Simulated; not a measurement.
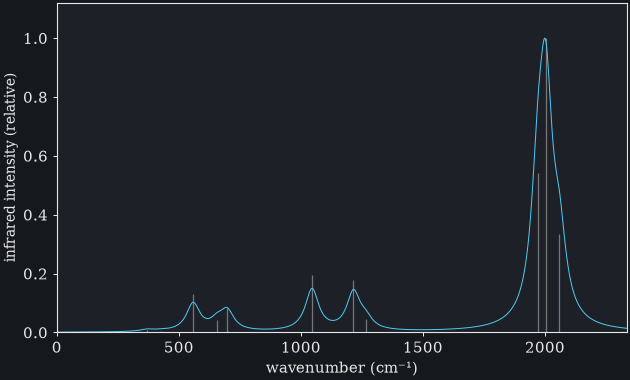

Plotted: infrared spectrum of the zone-centre phonons for BeH₂, space group P6_1 (No. 169) (cell built by us, not taken from a database). Lines are broadened by Lorentzians of 67 cm⁻¹ full width; the spectrum is scaled to its strongest line. These are zero-field (TO) frequencies; inactive modes don't show.

Structure:
```yaml
crystal:
  lattice:
    - [5.99483, 0.00000, 0.00000]
    - [-2.99741, 5.19167, 0.00000]
    - [0.00000, 0.00000, 5.43466]
  atoms:
    - { symbol: Be, position: [0.27727, 0.47354, 0.91332] }
    - { symbol: Be, position: [0.52646, 0.80373, 0.24665] }
    - { symbol: Be, position: [0.19627, 0.72273, 0.57999] }
    - { symbol: Be, position: [0.72273, 0.52646, 0.41332] }
    - { symbol: Be, position: [0.47354, 0.19627, 0.74665] }
    - { symbol: Be, position: [0.80373, 0.27727, 0.07999] }
    - { symbol: H, position: [0.49476, 0.70560, 0.00256] }
    - { symbol: H, position: [0.21085, 0.50524, 0.66923] }
    - { symbol: H, position: [0.35760, 0.28539, 0.91832] }
    - { symbol: H, position: [0.07222, 0.35760, 0.08499] }
    - { symbol: H, position: [0.29440, 0.78915, 0.33590] }
    - { symbol: H, position: [0.64240, 0.71461, 0.41832] }
    - { symbol: H, position: [0.71461, 0.07222, 0.25166] }
    - { symbol: H, position: [0.92778, 0.64240, 0.58499] }
    - { symbol: H, position: [0.28539, 0.92778, 0.75166] }
    - { symbol: H, position: [0.50524, 0.29440, 0.50256] }
    - { symbol: H, position: [0.78915, 0.49476, 0.16923] }
    - { symbol: H, position: [0.70560, 0.21085, 0.83590] }
```

How it was computed, with an electronic-structure code: infrared-active and silent optical phonons at the zone centre of an insulator with atoms at rest in the given cell, intensity summed over the level, zero macroscopic field, imaginary frequencies are negative; PAW. Level: PBE, no spin polarisation.

```csv
setting,value
wave cutoff,420 eV
k mesh,6×6×4
occupations,fixed
pressure,0 GPa
```

Q: Which are the strongest infrared lines?

A: The strongest infrared line is at 2003.5 cm⁻¹, followed by 1971.3 (54 % of it), 2059.0 (33 % of it) and 1045.8 (20 % of it).

The computed values:

```tsv
frequency (cm⁻¹)	degeneracy	infrared ((D/Å)²/amu)
174.3	2	0
196.9	1	0
299.9	1	0.023
327.8	2	0.018
330.2	1	0
346.4	2	0
370.6	1	1.42
413.0	2	0
415.0	1	0
427.7	2	0.557
491.1	1	0
505.9	2	0
558.5	2	20.7
656.4	1	6.57
697.8	2	13.2
700.2	1	1.06
708.6	2	0
720.8	1	0
1000.0	1	0.215
1045.8	2	31.1
1047.2	1	0
1056.0	2	0
1130.1	1	0
1215.4	1	28.2
1228.4	2	0
1265.7	2	7.22
1966.0	1	0
1971.3	1	86
1984.8	2	0
2002.5	1	0.71
2003.5	2	159
2059.0	2	53
2106.3	2	0
2153.2	1	0
```

Run time: the PBE phonon run behind this took 6 min (wall time) on one thread of Arm Neoverse V1, with a peak memory of 1.5 GiB. Launch command: `dft run input.yaml --threads 1 --pin off --max-ram 2560MiB --backend cpu --events-out ev --progress --plain --runs-dir out`. The host was shared with other jobs. The program was a development build.
